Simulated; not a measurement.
**Run report: CuPt, density-of-states calculation (part 1 of 2)**

System: CuPt (Cm, 16 atoms in the cell).
Method: DFT PBE, scalar-relativistic, plane waves, PAW, no spin polarisation.

The structure was built on a prototype by a generator; it need not be a known phase. It belongs to a series of runs on one base structure; here: elements placed on the hcp lattice at random, relaxed. Figures and captions count atoms from 1; the log counts them from 0 in places.

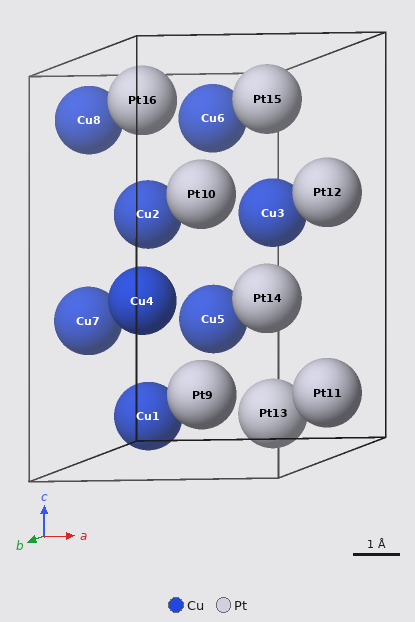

Fig. 1: The structure (spheres-only view of the cell of the calculation, seen at an oblique angle; atoms are numbered from 1 in the order of the input).

Summary:

| quantity | value |
| --- | --- |
| outcome | converged |
| space group (tolerance 0.01 Å) | Cm (8) |
| electrons treated | 296 |
| free energy | −153186.9946 eV |
| Fermi energy | 19.116 eV |
| gap on the k-point mesh | none (metallic) |
| pressure | −0.16 GPa |
| largest force (length of the vector) | 0.068 eV/Å |
| hardware | 4 threads of Intel Xeon @ 2.50GHz (Skylake/Cascade Lake), 189 GiB of memory available, shared host |
| wall time | 2.9 min (CPU time 11 min) |
| peak memory | 2.1 GiB |

The program warns: the structure was made exactly symmetric. Spin–orbit coupling is left out, which matters for Pt.

The input:
```yaml
crystal:
  lattice:
    - [2.722924, -4.716242, 1.0e-06]
    - [2.640344, 4.668566, 0.007155]
    - [0.010805, 0.006235, 8.976228]
  atoms:
    - { symbol: Cu, position: [0.3399614802, 0.6791434808, 0.1268367174] }
    - { symbol: Cu, position: [0.3332027409, 0.6656287539, 0.6230268279] }
    - { symbol: Cu, position: [0.8338111564, 0.6668441555, 0.6230581758] }
    - { symbol: Cu, position: [0.1656709683, 0.3305652957, 0.3781581752] }
    - { symbol: Cu, position: [0.664560258, 0.8269241822, 0.3782167187] }
    - { symbol: Cu, position: [0.6621110381, 0.8275245821, 0.8737793212] }
    - { symbol: Cu, position: [0.1631418252, 0.8269242425, 0.3782170024] }
    - { symbol: Cu, position: [0.1661932789, 0.8275242511, 0.8737790311] }
    - { symbol: Pt, position: [0.3379422746, 0.1775458969, 0.1293871145] }
    - { symbol: Pt, position: [0.3289570742, 0.161879943, 0.6223836736] }
    - { symbol: Pt, position: [0.8403812448, 0.1775439685, 0.1293865441] }
    - { symbol: Pt, position: [0.8337009001, 0.1618787388, 0.6223839979] }
    - { symbol: Pt, position: [0.8399183748, 0.6790550408, 0.1285788189] }
    - { symbol: Pt, position: [0.6645582543, 0.3283381483, 0.3788775956] }
    - { symbol: Pt, position: [0.6661469711, 0.3315144034, 0.8713191761] }
    - { symbol: Pt, position: [0.1640168125, 0.327253428, 0.8721603711] }
basis:
  ecutwfc: 420
kpoints:
  mp_grid: { grid: [7, 7, 4] }
hamiltonian:
  xc: pbe
scf:
  occupations: { method: gaussian, width: 0.1 }
  n_extra_bands: 8
output:
  forces: true
  stress: true
  eigenvalues: true
  populations: true
  dos:
    method: { smearing: { sigma: 0.1, scheme: gaussian } }
    projected: true
    de: 0.02
  write_density: true
  write_potential: true
  elf: true
  volumetric_format: npy
```

Launch command:
```bash
dft run input.yaml --threads 4 --pin off --max-ram 9216MiB --backend cpu --events-out ev --progress --plain --runs-dir out
```

Output:
```
Warning: the atoms were moved onto the symmetric positions of the space group found under crystal.symmetry.tolerance 1.0e-5 (fractional; no operation is sought that the atoms, as they stand in a round, miss by more than twice it, and no atom is moved by as much as it), and the run uses the moved positions. Before a round's move an operation carried an atom to 1.58e-5 Å from where it should land, the largest such distance. Atom 12 (counting from 0) moved farthest, by 7.92e-6 Å; the longest move in fractions of the cell, of whichever atom, is 0.14 of the tolerance, in 1 round. To run the atoms as typed, lower crystal.symmetry.tolerance until the operations that they miss are no longer found, or set crystal.symmetry.detect: false (a key that needs symmetry detection or time reversal refuses this as the deck is read). The positions used, in the order of the run's atom list: position: [0.33996114019062496, 0.6791434808, 0.1268367174]; position: [0.33320377674062496, 0.6656287539, 0.6230268279]; position: [0.8338114775406249, 0.6668441555, 0.6230581758]; position: [0.165672047640625, 0.3305652957, 0.3781581752]; position: [0.664560737440625, 0.82692421235, 0.3782168605500001]; position: [0.662110404940625, 0.8275244166, 0.87377917615]; position: [0.16314227449062502, 0.8269242123499999, 0.37821686055]; position: [0.16619281124062496, 0.8275244166000001, 0.87377917615]; position: [0.337941898940625, 0.17754493269999996, 0.12938682930000003]; position: [0.32895685624062504, 0.1618793409, 0.62238383575]; position: [0.840381833340625, 0.17754493269999994, 0.12938682929999998]; position: [0.8337012842406251, 0.16187934089999997, 0.62238383575]; position: [0.8399169201906249, 0.6790550408, 0.1285788189]; position: [0.664558473940625, 0.3283381483, 0.3788775956]; position: [0.666146601490625, 0.3315144034, 0.8713191761]; position: [0.164016113790625, 0.327253428, 0.8721603711]; The lattice was moved too: crystal.lattice misses the space group found at crystal.symmetry.tolerance 1.0e-5 in a digit that the deck types, which is why this is a warning: making the lattice exact moves one of its numbers by a whole unit of that number's last typed decimal, or more. The operation that it misses by the most changes a squared length by the fraction 1.05e-6. The run uses the lattice that is a stretch of the typed one, with no rotation, onto the one that keeps every operation to a double's rounding (on a very oblique basis the stretch itself rounds by more); the deck's lattice vector that moved farthest moved by 2.24e-6 Å. To run the lattice as typed, set crystal.symmetry.tolerance under 1.05e-6, the least fraction by which an operation that the lattice misses changes a squared length (the same key also sets how far an atom may lie from its image, so lowering it can lose operations that the atoms keep only within it), or set crystal.symmetry.detect: false, as for the atoms. crystal.lattice made exact, in Å and degrees: [[2.7229243897537834, -4.716241774975585, -3.5983659470945945e-7], [2.6403439951666208, 4.668565558322917, 0.007155679918224786], [0.010803879826026467, 0.006236940197386667, 8.976228000000429]]. Pasted over the deck's crystal.lattice, beside positions in fractional coordinates, it runs the same cell (given as lengths and angles, that cell in the form's own orientation, a rigid turn of the misfit's size from the one run here, for which a checkpoint.post_process_only pass over this run's state can be refused: where this run relaxes nothing, give such a pass this deck's own crystal.lattice, as typed; behind a relaxation, as crystal.lattice, the state's own cell, identity.cell in its checkpoint.json), and a matrix so pasted ends this notice, except on a very skew basis of the lattice, where the rounding of the pasted numbers themselves can read as a misfit: the cell is then moved again, and that move is told again. The lattice as run is in this notice's lattice.as_run_ang field (Run.prep()["deck_notices"] in Python, the deck_notice line of an events file, deck_notices of dft run --dry-run=json, or deck_notices in record.json in the deck's checkpoint.write directory).
scf.n_extra_bands = 8 over 148 filled bands (N_el = 296.0): the run solves 156 bands
Engine: dft, x86_64-unknown-linux-gnu
Pseudopotentials: kind: paw
Pseudopotential: Cu, paw, valence charge 19, recommended cutoff 420 eV (normal), Cu.paw
Pseudopotential: Pt, paw, valence charge 18, recommended cutoff 420 eV (normal), Pt.paw
Functional definition: PBE
  parameter kappa = 0.804
  parameter beta = 0.06672455060314922
  exchange = pbe_x(kappa = kappa, mu = beta*pi^2/3)
  correlation = pbe_c(beta = beta)
Crystal: 16 atoms, lattice volume = 225.883 Å³
Basis set: ecut = 420 eV, 4399 PW (Γ), exchange–correlation on 80×72×120 points (8 copies of the dense FFT grid, shifted against one another)
Bands: 156, of which v1, the nominal top of the filled ones, is band 148 counted from 1 (147 counted from 0)
Symmetry: 2 space group operations
Space group: Cm (ITA 8), of the structure as read, at distance tolerance 6.1e-5 Å
k-points: 60 of 196 (time reversal used)
Non-local potential: Cu, projectors of the file, l = 0: 3, l = 1: 2, l = 2: 3, l = 3: 1
Non-local potential: Pt, projectors of the file, l = 0: 3, l = 1: 2, l = 2: 2, l = 3: 1
PAW form: soft (Blöchl's): semilocal exchange-correlation on the pseudo side does not see the compensation charge
PAW one-centre angular grid: Cu, 590 points (default); XC on 64 Gauss nodes
PAW one-centre angular grid: Pt, 590 points (default); XC on 64 Gauss nodes
Initial density: superposition of atomic densities (neutral atoms: chi_scale 0, normalization atom), corrected by the library's trained network
Initial wavefunctions: pseudopotential atomic-orbital guess
Functional: x = pbe(κ = 0.804, μ = 0.2195149727645171), c = pbe(β = 0.06672455060314922)
SCF iter   1: F=—  HF=-153186.998130 eV  |F-HF|=—  |Δ(HF+E_count)|=         —  Δρ=6.86e-3  dr2=2.14e-1  ethr=1.77e-3  ⟨swp⟩=4.9  Hψ=28925  notcnv=0
preconditioner: auto → Kerker (q_TF=auto, 2.854 Å⁻¹)  [metal: Δε(μ)=0.011 eV  Ē_g=4.306 eV  σ=0.100 eV  W_gap=0.06  n_scr=98 (ndim 8)  ℏωp=32.0 eV  f_vac=0.000  D(μ)=10.10/eV (n_scr^D=98)]
SCF iter   2: F=—  HF=-153186.998843 eV  |F-HF|=—  |Δ(HF+E_count)|=   7.13e-4  Δρ=3.43e-3  dr2=7.59e-2  ethr=7.23e-5  ⟨swp⟩=2.0  Hψ=13519  notcnv=0
SCF iter   3: F=—  HF=-153186.996089 eV  |F-HF|=—  |Δ(HF+E_count)|=   2.75e-3  Δρ=1.96e-3  dr2=1.79e-2  ethr=2.56e-5  ⟨swp⟩=2.0  Hψ=13097  notcnv=0
SCF iter   4: F=—  HF=-153186.994623 eV  |F-HF|=—  |Δ(HF+E_count)|=   1.47e-3  Δρ=6.26e-4  dr2=2.42e-3  ethr=6.04e-6  ⟨swp⟩=2.0  Hψ=11848  notcnv=0
SCF iter   5: F=—  HF=-153186.994259 eV  |F-HF|=—  |Δ(HF+E_count)|=   3.64e-4  Δρ=2.08e-4  dr2=2.31e-4  ethr=8.19e-7  ⟨swp⟩=2.0  Hψ=14308  notcnv=0
SCF iter   6: F=—  HF=-153186.994247 eV  |F-HF|=—  |Δ(HF+E_count)|=   1.19e-5  Δρ=1.85e-4  dr2=6.52e-5  ethr=7.79e-8  ⟨swp⟩=2.0  Hψ=12818  notcnv=0
SCF iter   7: F=—  HF=-153186.994628 eV  |F-HF|=—  |Δ(HF+E_count)|=   3.81e-4  Δρ=6.52e-5  dr2=1.50e-5  ethr=2.20e-8  ⟨swp⟩=2.0  Hψ=17103  notcnv=0
SCF iter   8: F=—  HF=-153186.994627 eV  |F-HF|=—  |Δ(HF+E_count)|=   1.08e-6  Δρ=2.22e-5  dr2=2.96e-6  ethr=5.06e-9  ⟨swp⟩=2.1  Hψ=12239  notcnv=0
SCF iter   9: F=—  HF=-153186.994627 eV  |F-HF|=—  |Δ(HF+E_count)|=   1.53e-7  Δρ=7.99e-6  dr2=3.02e-7  ethr=9.99e-10  ⟨swp⟩=1.6  Hψ=9613  notcnv=0
SCF iter  10: F=—  HF=-153186.994627 eV  |F-HF|=—  |Δ(HF+E_count)|=   1.28e-9  Δρ=9.29e-6  dr2=1.54e-7  ethr=3.38e-11  ⟨swp⟩=9.9  Hψ=61903  notcnv=0
SCF iter  11: F=-153186.994626 eV  HF=-153186.994626 eV  |F-HF|=2.24e-8  |Δ(HF+E_count)|=   2.83e-8  Δρ=2.97e-6  dr2=1.92e-8  ethr=3.38e-11  ⟨swp⟩=7.0  Hψ=56777  notcnv=0
SCF 1 converged in 11 iterations: F = -153186.994626 eV  dr2 = 1.92e-8
  greatest PAW one-centre occupation: 1.000 electrons in one spin orbital (limit 2), on the Pt atom at site 10 (counted from 0), in its partial waves of l = 0
```

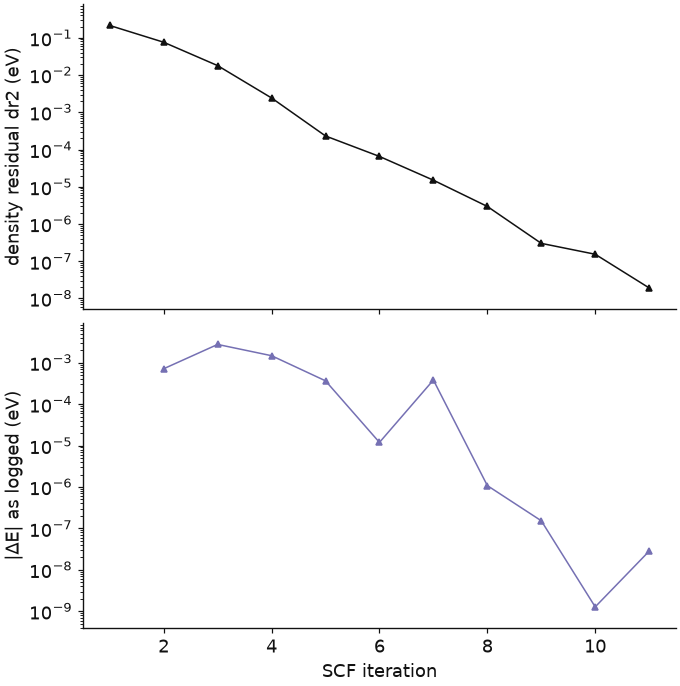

Fig. 2: Convergence of the self-consistent field: density residual dr2 and size of the energy change against the SCF iteration. The residual falls at every step.

```
SCF converged after 11 iterations
Free energy (F): -153186.994626 eV
Harris-Foulkes:  -153186.994626 eV  (|F-HF|=2.24e-8)
Internal energy: -153186.944099 eV  (E = F + TS)
E sigma→0 (E₀):  -153186.969363 eV
Entropy (-TS):   -0.050527 eV (-3.158 meV/atom)
Fermi energy:    19.115753 eV
--- Per-component energies (eV) ---
  E_band       = -4053.851704
  E_kinetic    = 7498.169059
  E_local      = -46172.943149  (includes V_loc(G=0)·N_el)
  E_nonlocal   = 4743.954888
  E_hartree    = 19593.137818
  E_xc         = -2806.458573
  E_vxc        = -3341.456698  (∫ρ·V_xc dr)
  E_paw        = -88959.212998  (= ΣΔE_a)
  E_vpaw       = -5967.866537  (= ΣTr[D̂ρ^β])
  E_aug_tail   = 0.003768  (compensation charges beyond the density's cutoff)
  E_ewald      = -47083.594913
  E_smearing   = -0.050527  (= −TS)
  E_closure    = -0.000000  (closes the sum)
  Σ components = -153186.994626   (vs F -153186.994626, Δ=0.00e0)
--- Forces (eV/Å), atoms counted from 1 ---
  atom   1  Cu    -0.01670587    -0.00964515     0.00896376
  atom   2  Cu    -0.00996832    -0.00575521    -0.01301055
  atom   3  Cu    -0.00348401    -0.00201149    -0.00768318
  atom   4  Cu     0.01000384     0.00577572     0.02171054
  atom   5  Cu     0.00243846     0.01082571     0.00253072
  atom   6  Cu     0.00360005     0.00226640    -0.01166171
  atom   7  Cu     0.01059457    -0.00330108     0.00253072
  atom   8  Cu     0.00376279     0.00198454    -0.01166171
  atom   9  Pt    -0.05524749     0.00331720     0.03929476
  atom  10  Pt    -0.02397613     0.00460756    -0.01464406
  atom  11  Pt    -0.02475094    -0.04950434     0.03929476
  atom  12  Pt    -0.00799779    -0.02306772    -0.01464406
  atom  13  Pt     0.01109349     0.00640483    -0.00032187
  atom  14  Pt     0.03989587     0.02303390    -0.04136603
  atom  15  Pt     0.02756132     0.01591255    -0.02667745
  atom  16  Pt     0.03318410     0.01915886     0.02738214
  max |Σ_I F_I| component: 3.68e-5 eV/Å
--- Stress (GPa, compression-positive) ---
       -0.875486      -0.514021       0.009482
       -0.514021      -0.281945       0.005474
        0.009482       0.005474       0.670494
  P = ⅓ Tr σ = -0.1623 GPa (-1.623 kbar)
--- Band table (eV; the first three rows and the last of 60) ---
```
